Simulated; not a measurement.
# Run report: Fe₄Pt₁₁, density-of-states calculation (part 2 of 2)

Continued. System: Fe₄Pt₁₁ (15 atoms in the cell). Method: DFT PBE, scalar-relativistic, plane waves, PAW, spin-polarised; cutoff 420 eV, 5×6×6 k-mesh, Gaussian smearing of 0.1 eV, collinear spins. The structure was built on a prototype by a generator; it need not be a known phase. It belongs to a series of runs on one base structure; here: 1 of 12 Pt atoms taken out at random, relaxed.

Geometry of the input (Å; fractional positions):
```
-3.8624  3.8810  3.8813
3.8622  -3.8808  3.8810
3.8623  3.8807  -3.8811
Fe 0.9887  0.9925  0.9942
Fe 0.5017  0.5056  0.9942
Fe 0.5018  0.9925  0.5074
Fe 0.0149  0.5056  0.5073
Pt 0.5018  0.2491  0.2507
Pt 0.0018  0.7491  0.2507
Pt 0.0019  0.2491  0.7507
Pt 0.2551  0.5045  0.2593
Pt 0.7486  0.9939  0.2422
Pt 0.7486  0.5044  0.7528
Pt 0.2551  0.9938  0.7486
Pt 0.2551  0.2576  0.5060
Pt 0.7486  0.7512  0.5060
Pt 0.7487  0.2406  0.9954
Pt 0.2550  0.7470  0.9954
```

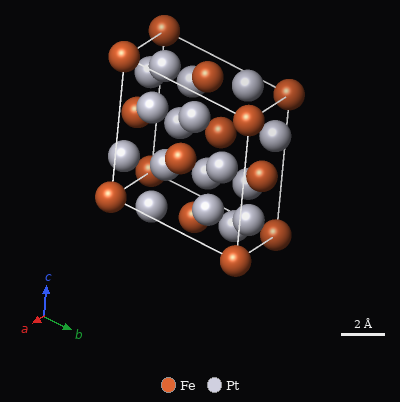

The structure as given in the input (spheres-only view of the cell of the calculation, seen slightly off an axis). An atom can appear more than once, as a periodic image.

### Log, continued
```
--- Per-component energies (eV) ---
  E_band       = -2860.134560
  E_kinetic    = 8384.131037
  E_local      = -27340.587273  (includes V_loc(G=0)·N_el)
  E_nonlocal   = 3091.137555
  E_hartree    = 10658.166969
  E_xc         = -3343.957997
  E_vxc        = -3928.524639  (∫ρ·V_xc dr)
  E_paw        = -109467.991455  (= ΣΔE_a)
  E_vpaw       = -4382.635639  (= ΣTr[D̂ρ^β])
  E_aug_tail   = 0.005563  (compensation charges beyond the density's cutoff)
  E_ewald      = -37657.659911
  E_smearing   = -0.064748  (= −TS)
  E_closure    = -0.000000  (closes the sum)
  Σ components = -155676.820261   (vs F -155676.820261, Δ=0.00e0)
--- Forces (eV/Å), atoms counted from 1 ---
  atom   1  Fe     0.00017816     0.00133923     0.00589153
  atom   2  Fe    -0.00078823     0.00508776    -0.00156333
  atom   3  Fe    -0.00232298    -0.00586095     0.00757384
  atom   4  Fe     0.00028628    -0.00471167    -0.00275351
  atom   5  Pt     0.00016989     0.00204697     0.00030211
  atom   6  Pt    -0.00155907     0.00130194    -0.00133802
  atom   7  Pt     0.00157773    -0.00195924    -0.00161661
  atom   8  Pt     0.02203925     0.02715887     0.00202307
  atom   9  Pt    -0.02205449    -0.02409477    -0.00574127
  atom  10  Pt     0.02042241    -0.02715112     0.00322444
  atom  11  Pt    -0.02315765     0.02766226    -0.00318483
  atom  12  Pt     0.02540881     0.00100573     0.02672044
  atom  13  Pt     0.02344801     0.00193111    -0.02839926
  atom  14  Pt    -0.02144032    -0.00314473    -0.02770341
  atom  15  Pt    -0.02220778    -0.00061149     0.02656461
  max |Σ_I F_I| component: 2.07e-7 eV/Å
--- Stress (GPa, compression-positive) ---
        0.233462      -0.025200      -0.023470
       -0.025200      -0.123587       0.040605
       -0.023470       0.040605      -0.124157
  P = ⅓ Tr σ = -0.0048 GPa (-0.048 kbar)
--- Band table (eV; the first three rows and the last of 184) ---
  k-point 0 ↑: bands = ["-78.5199", "-78.5149", "-78.5136", "-78.4098", "-78.4012", "-78.3989", "-78.3989", "-78.3988", "-78.3986", "-78.3963", "-78.3857", "-69.5126", "-69.5125", "-69.5097", "-69.5096", "-35.5718", "-35.5715", "-35.5670", "-35.5663", "-35.5351", "-35.5345", "-35.5337", "-35.5310", "-35.5149", "-35.5139", "-35.5125", "-35.5101", "-32.9233", "-32.9041", "-32.9039", "-32.8956", "-32.8290", "-32.8257", "-32.8120", "-32.7804", "-32.7798", "-32.7661", "-32.7657", "-32.7095", "-32.7094", "-32.6918", "-32.6870", "-32.6867", "-32.6652", "-32.6651", "-32.6497", "-32.6412", "-32.6159", "-32.6092", "-32.5947", "-32.5615", "-32.5611", "-32.5564", "-32.5563", "-32.5388", "-32.5210", "-32.5148", "-32.4917", "-32.4915", "-32.4709", "10.5120", "13.2427", "13.6020", "13.8569", "13.8572", "13.8655", "13.8876", "14.2225", "14.2810", "14.2816", "14.6035", "14.6041", "14.6912", "14.8972", "14.8976", "14.9910", "15.0023", "15.1522", "15.3397", "15.3612", "15.5330", "15.5710", "15.5861", "15.5868", "15.6989", "15.6995", "15.7709", "15.7713", "15.8243", "15.8455", "15.9349", "16.0268", "16.1015", "16.1022", "16.1335", "16.1643", "16.1656", "16.1943", "16.2758", "16.2763", "16.3777", "16.3994", "16.5214", "16.8414", "16.8427", "16.9021", "17.0223", "17.0234", "17.1019", "17.4623", "17.4716", "17.5379", "17.5381", "17.5577", "17.5582", "17.6599", "17.6747", "17.6842", "17.7539", "17.7746", "17.8300", "17.8311", "18.0868", "18.0871", "18.5155", "18.5454", "18.6066", "18.7722", "18.7885", "19.2168", "19.2175", "19.4331", "19.7727", "19.8815", "19.8820", "20.1280", "20.2094", "20.2312", "20.6916", "20.7089", "21.2756", "21.2761", "21.6457", "21.6465", "21.6471", "21.9992", "22.0002", "22.2632"]
  k-point 1 ↑: bands = ["-78.5198", "-78.5148", "-78.5136", "-78.4096", "-78.4029", "-78.3989", "-78.3989", "-78.3988", "-78.3984", "-78.3946", "-78.3861", "-69.5126", "-69.5125", "-69.5097", "-69.5096", "-35.5717", "-35.5714", "-35.5671", "-35.5664", "-35.5350", "-35.5345", "-35.5335", "-35.5313", "-35.5148", "-35.5138", "-35.5123", "-35.5104", "-32.9202", "-32.9006", "-32.8982", "-32.8919", "-32.8688", "-32.8205", "-32.7854", "-32.7841", "-32.7810", "-32.7751", "-32.7689", "-32.7146", "-32.7091", "-32.6945", "-32.6908", "-32.6888", "-32.6664", "-32.6517", "-32.6402", "-32.6273", "-32.6147", "-32.6111", "-32.5886", "-32.5645", "-32.5629", "-32.5598", "-32.5540", "-32.5364", "-32.5259", "-32.5150", "-32.4969", "-32.4946", "-32.4724", "10.6861", "13.3469", "13.6669", "13.7575", "13.8734", "13.9265", "13.9275", "13.9823", "14.1236", "14.1360", "14.2798", "14.4240", "14.5747", "14.6659", "14.8308", "14.8615", "14.9571", "15.2106", "15.3614", "15.4949", "15.5368", "15.5633", "15.5643", "15.5759", "15.6884", "15.7107", "15.8052", "15.8257", "15.9076", "15.9831", "16.0046", "16.0235", "16.0761", "16.1016", "16.1639", "16.1672", "16.2374", "16.2555", "16.2896", "16.2930", "16.4728", "16.5056", "16.6057", "16.8063", "16.9157", "16.9545", "16.9913", "17.0243", "17.1334", "17.2838", "17.3111", "17.4270", "17.5195", "17.6357", "17.6974", "17.7629", "17.7858", "17.8507", "17.8855", "17.9124", "17.9597", "18.1257", "18.3471", "18.4044", "18.5971", "18.6610", "18.7047", "18.7510", "18.7843", "18.8703", "19.0474", "19.3484", "19.5367", "19.6783", "19.7521", "19.8812", "20.0192", "20.1399", "20.3173", "20.4683", "20.7571", "20.8707", "21.6240", "21.9946", "22.2177", "22.2922", "22.3210", "22.4550"]
  k-point 2 ↑: bands = ["-78.5197", "-78.5147", "-78.5139", "-78.4089", "-78.4054", "-78.3989", "-78.3989", "-78.3986", "-78.3983", "-78.3919", "-78.3874", "-69.5126", "-69.5125", "-69.5097", "-69.5096", "-35.5717", "-35.5712", "-35.5671", "-35.5666", "-35.5348", "-35.5343", "-35.5332", "-35.5321", "-35.5146", "-35.5137", "-35.5120", "-35.5111", "-32.9287", "-32.9097", "-32.9010", "-32.8819", "-32.8467", "-32.8178", "-32.8035", "-32.7924", "-32.7733", "-32.7706", "-32.7467", "-32.7453", "-32.7153", "-32.7150", "-32.7000", "-32.6909", "-32.6591", "-32.6295", "-32.6244", "-32.6182", "-32.6033", "-32.5942", "-32.5807", "-32.5782", "-32.5753", "-32.5601", "-32.5430", "-32.5400", "-32.5318", "-32.5142", "-32.5027", "-32.5021", "-32.4791", "11.1852", "12.9126", "13.4103", "13.6256", "13.7980", "13.8145", "13.9071", "14.0821", "14.1566", "14.1744", "14.2443", "14.3635", "14.4157", "14.5201", "14.6716", "14.7578", "14.7904", "15.0215", "15.0611", "15.2803", "15.2843", "15.3382", "15.4500", "15.4976", "15.7542", "15.8509", "15.8869", "15.9896", "16.0835", "16.0872", "16.1136", "16.1390", "16.1526", "16.2795", "16.3182", "16.3950", "16.4172", "16.4591", "16.4989", "16.5119", "16.5439", "16.6783", "16.7182", "16.7973", "16.9220", "16.9792", "16.9975", "17.0672", "17.1082", "17.1681", "17.2045", "17.3820", "17.4394", "17.5474", "17.5950", "17.7545", "17.9303", "18.0742", "18.1964", "18.2277", "18.2573", "18.3669", "18.4716", "18.4968", "18.6456", "18.7014", "18.8028", "18.8386", "18.8421", "18.9202", "18.9843", "19.1535", "19.2967", "19.3656", "19.4591", "19.5323", "19.7151", "19.8857", "19.9172", "19.9304", "20.1611", "21.0058", "21.5858", "21.8623", "22.3564", "22.8427", "23.0545", "23.2469"]
  k-point 91 ↓: bands = ["-78.3081", "-78.2630", "-78.2618", "-78.1878", "-78.1835", "-78.1809", "-78.1792", "-78.1763", "-78.1746", "-78.1721", "-78.1664", "-65.7640", "-65.7640", "-65.7637", "-65.7637", "-32.6689", "-32.6261", "-32.6210", "-32.6012", "-32.5978", "-32.5505", "-32.5331", "-32.5277", "-32.4998", "-32.4867", "-32.4773", "-32.4757", "-32.4656", "-32.4204", "-32.4086", "-32.4041", "-32.3997", "-32.3824", "-32.3780", "-32.3347", "-32.3330", "-32.3233", "-32.3173", "-32.3106", "-32.2995", "-32.2928", "-32.2811", "-32.2731", "-32.2567", "-32.2422", "-32.2382", "-32.2247", "-32.2045", "-31.8732", "-31.8686", "-31.8666", "-31.8640", "-31.8629", "-31.8613", "-31.8595", "-31.8572", "-31.8558", "-31.8523", "-31.8518", "-31.8494", "11.2771", "13.2359", "13.3163", "13.6986", "13.9057", "14.3493", "14.4099", "14.4501", "14.5392", "14.5500", "14.6356", "14.6487", "14.7529", "14.7976", "15.0709", "15.0895", "15.1340", "15.4472", "15.4736", "15.6324", "15.7040", "15.9059", "15.9778", "16.0697", "16.0765", "16.2183", "16.2362", "16.3451", "16.3593", "16.4722", "16.4870", "16.5291", "16.7034", "16.8642", "17.0310", "17.0980", "17.1906", "17.3470", "17.5533", "17.6274", "17.7271", "17.7839", "17.8315", "17.8909", "17.9277", "17.9746", "18.0347", "18.1536", "18.2640", "18.4250", "18.4748", "18.5645", "18.6261", "18.9061", "19.0357", "19.0371", "19.0937", "19.2468", "19.4697", "19.5849", "19.7967", "19.8290", "20.0193", "20.2208", "20.3429", "20.3635", "20.4106", "20.4555", "20.5477", "20.6063", "20.6514", "20.7072", "20.7390", "20.7951", "20.8096", "20.8199", "20.9901", "21.0176", "21.1324", "21.7341", "21.9128", "22.1551", "22.4384", "22.5228", "22.7579", "22.9964", "23.5389", "23.6448"]
--- Löwdin populations: 15 sites ---
  site symbol       q [e]    m [muB]
     0     Fe     15.4148     3.2435
     1     Fe     15.4151     3.2473
     2     Fe     15.4150     3.2474
     3     Fe     15.4147     3.2436
     4     Pt     17.9866     0.3757
     5     Pt     17.9699     0.4399
     6     Pt     17.9700     0.4400
     7     Pt     17.9911     0.3907
     8     Pt     17.9911     0.3906
     9     Pt     17.9914     0.3925
    10     Pt     17.9913     0.3926
    11     Pt     17.9911     0.3907
    12     Pt     17.9915     0.3926
    13     Pt     17.9911     0.3907
    14     Pt     17.9914     0.3925
  spilling = 0.009480 (of n_electrons = 262.000000)
```

### File populations.tsv
```
# site	symbol	l	j	q_up	q_dn
# orbitals = lowdin
# n_electrons = 262.000000
# spilling = 0.009480
0	Fe	0_3S	-	0.995709	0.996325
0	Fe	0_4S	-	0.428757	0.440597
0	Fe	1_3P	-	2.999482	2.999273
0	Fe	2_3D	-	4.905177	1.649446
1	Fe	0_3S	-	0.995715	0.996325
1	Fe	0_4S	-	0.430065	0.440652
1	Fe	1_3P	-	2.999483	2.999273
1	Fe	2_3D	-	4.905908	1.647636
2	Fe	0_3S	-	0.995715	0.996325
2	Fe	0_4S	-	0.430088	0.440670
2	Fe	1_3P	-	2.999483	2.999273
2	Fe	2_3D	-	4.905922	1.647563
3	Fe	0_3S	-	0.995710	0.996326
3	Fe	0_4S	-	0.428751	0.440598
3	Fe	1_3P	-	2.999482	2.999273
3	Fe	2_3D	-	4.905204	1.649361
4	Pt	0_5S	-	0.992511	0.992249
4	Pt	0_6S	-	0.524958	0.518516
4	Pt	1_5P	-	2.998654	2.998529
4	Pt	2_5D	-	4.665020	4.296188
5	Pt	0_5S	-	0.992248	0.992020
5	Pt	0_6S	-	0.512154	0.513398
5	Pt	1_5P	-	2.998673	2.998459
5	Pt	2_5D	-	4.701854	4.261127
6	Pt	0_5S	-	0.992250	0.992022
6	Pt	0_6S	-	0.512135	0.513381
6	Pt	1_5P	-	2.998673	2.998459
6	Pt	2_5D	-	4.701948	4.261130
7	Pt	0_5S	-	0.992479	0.992251
7	Pt	0_6S	-	0.518052	0.523365
7	Pt	1_5P	-	2.998473	2.998301
7	Pt	2_5D	-	4.681920	4.286266
8	Pt	0_5S	-	0.992480	0.992253
8	Pt	0_6S	-	0.518051	0.523361
8	Pt	1_5P	-	2.998474	2.998301
8	Pt	2_5D	-	4.681885	4.286327
9	Pt	0_5S	-	0.992482	0.992253
9	Pt	0_6S	-	0.518495	0.523371
9	Pt	1_5P	-	2.998474	2.998301
9	Pt	2_5D	-	4.682508	4.285564
10	Pt	0_5S	-	0.992479	0.992249
10	Pt	0_6S	-	0.518489	0.523363
10	Pt	1_5P	-	2.998474	2.998301
10	Pt	2_5D	-	4.682549	4.285446
11	Pt	0_5S	-	0.992477	0.992250
11	Pt	0_6S	-	0.518040	0.523361
11	Pt	1_5P	-	2.998474	2.998301
11	Pt	2_5D	-	4.681867	4.286291
12	Pt	0_5S	-	0.992481	0.992252
12	Pt	0_6S	-	0.518485	0.523382
12	Pt	1_5P	-	2.998474	2.998301
12	Pt	2_5D	-	4.682565	4.285517
13	Pt	0_5S	-	0.992477	0.992250
13	Pt	0_6S	-	0.518043	0.523370
13	Pt	1_5P	-	2.998473	2.998301
13	Pt	2_5D	-	4.681907	4.286236
14	Pt	0_5S	-	0.992481	0.992251
14	Pt	0_6S	-	0.518498	0.523388
14	Pt	1_5P	-	2.998474	2.998301
14	Pt	2_5D	-	4.682541	4.285516
```

### Summary

```tsv
quantity	value
outcome	converged
space group (tolerance 0.01 Å)	I4/mmm (139)
electrons treated	262
free energy	−155676.8203 eV
Fermi energy	20.109 eV
gap on the k-point mesh	none (metallic)
net moment of the cell	17.04 μB
integrated absolute moment	17.80 μB
pressure	0.00 GPa
largest force (length of the vector)	0.037 eV/Å
hardware	4 threads of Intel Xeon @ 2.50GHz (Skylake/Cascade Lake), 192 GiB of memory available, shared host
wall time	7.8 min (CPU time 30 min)
peak memory	4.3 GiB
```

### Remarks

Spin–orbit coupling is left out, which matters for Pt.
